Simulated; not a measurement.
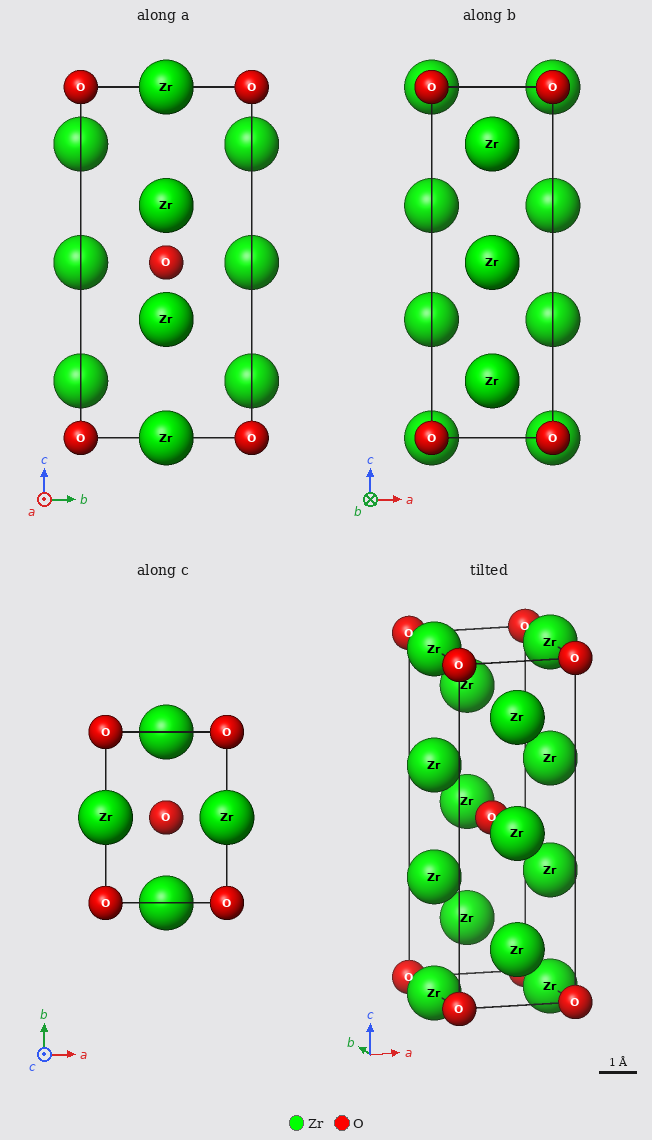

This spheres-only model is shown along the a axis, along the b axis, along the c axis and slightly off an axis. The frame is the conventional unit cell; atoms at its boundary are shown with their periodic copies.

Lattice parameters: a = 3.2859 Å, b = 4.6276 Å, c = 9.4993 Å, α = 90.000°, β = 90.000°, γ = 90.000°.

> Reconstruct the structure as a CIF with its space group and independent sites, with free fractional coordinates to two decimals.

```cif
data_structure
_symmetry_space_group_name_H-M 'I m m m'
_symmetry_Int_Tables_number 71
_cell_length_a 3.2859
_cell_length_b 4.6276
_cell_length_c 9.4993
_cell_angle_alpha 90.000
_cell_angle_beta 90.000
_cell_angle_gamma 90.000
_cell_volume 144.44
loop_
_atom_site_label
_atom_site_type_symbol
_atom_site_symmetry_multiplicity
_atom_site_Wyckoff_symbol
_atom_site_fract_x
_atom_site_fract_y
_atom_site_fract_z
_atom_site_occupancy
Zr1 Zr 4 j 0.50 0.00 0.16 1
Zr2 Zr 2 d 0.00 0.50 0.00 1
O1 O 2 a 0.00 0.00 0.00 1
```

Provenance: a random cell made by a generator, so it need not be a real form of the compound. Atoms and cell were optimised with DFT PBE, scalar-relativistic, plane waves, PAW.

Timing: the PBE cell relaxation behind this (4 atoms in its input) took 8.6 min (wall time) on one thread of Arm Neoverse V2, with a peak memory of 1.4 GiB. Launch command: `dft run input.yaml --threads 1 --pin off --max-ram 2560MiB --backend cpu --events-out ev --progress --plain --runs-dir out`. The host was shared, and the program was a development build.
